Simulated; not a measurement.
System: Cd2SeS.

Input file:

```
crystal:
  lattice:
    - [4.3463485, 0.0, 0.0]
    - [0.0, 4.3463485, 0.0]
    - [0.0, 0.0, 6.1106186]
  atoms:
    - { symbol: Cd, position: [0.5, 0.0, 0.76768488] }
    - { symbol: Cd, position: [0.0, 0.5, 0.23231512] }
    - { symbol: Se, position: [0.0, 0.0, 0.5] }
    - { symbol: S, position: [0.5, 0.5, 0.0] }
basis:
  ecutwfc: 420
kpoints:
  mp_grid: { grid: [8, 8, 6] }
hamiltonian:
  xc: pbe
scf:
  occupations: { method: gaussian, width: 0.02 }
output:
  forces: true
  stress: true
  eigenvalues: true
  write_density: true
  write_potential: true
  elf: true
  volumetric_format: npy
relax:
  adjacent_minimum: "off"
  f_tol: 0.01
  max_steps: 80
  cell: { stress_tol: 0.05 }
```

Command:

```sh
dft run input.yaml --threads 1 --pin off --max-ram 2560MiB --backend cpu --events-out ev --progress --plain --runs-dir out
```

Below, planes, directions and counts refer to the conventional cell (a = 4.29 Å, b = 4.29 Å, c = 6.05 Å, α = 90.00°, β = 90.00°, γ = 90.00°).

The fields are those of the run's last geometry, not of the input's.

Space group P-4m2; a structure generated by program, which may or may not match a known phase.

These are results of an electronic-structure code, DFT PBE, scalar-relativistic, plane waves, PAW, not measurements.

> Predict the valence pseudo-density and electron localisation function between the atoms.

Cd–Se (2.67 Å): the density is about 0.36 e/Å³ at the midpoint; the ELF is about 0.40 at the midpoint and 0.15 at its lowest between the atoms.

> Does the calculation make it a metal, or give it a gap?

It is gapped, with a Kohn–Sham gap of 0.71 eV at the computed k-points (the band edges may lie off the mesh, which would make the gap smaller).

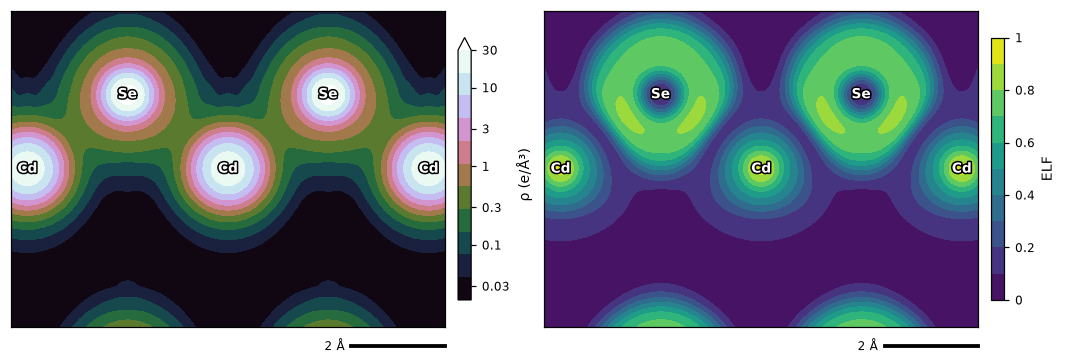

Computed valence pseudo-density and electron localisation function on the (100) plane of the conventional cell, in this order. 

In a PAW calculation such maps are meaningful between the atoms, not at the nuclei.

Run time: the PBE cell relaxation behind this (4 atoms in its input) took 4.2 min of wall time on one thread of Arm Neoverse N1, with a peak memory of 0.48 GiB. The host was shared with other jobs. The program was a development build.
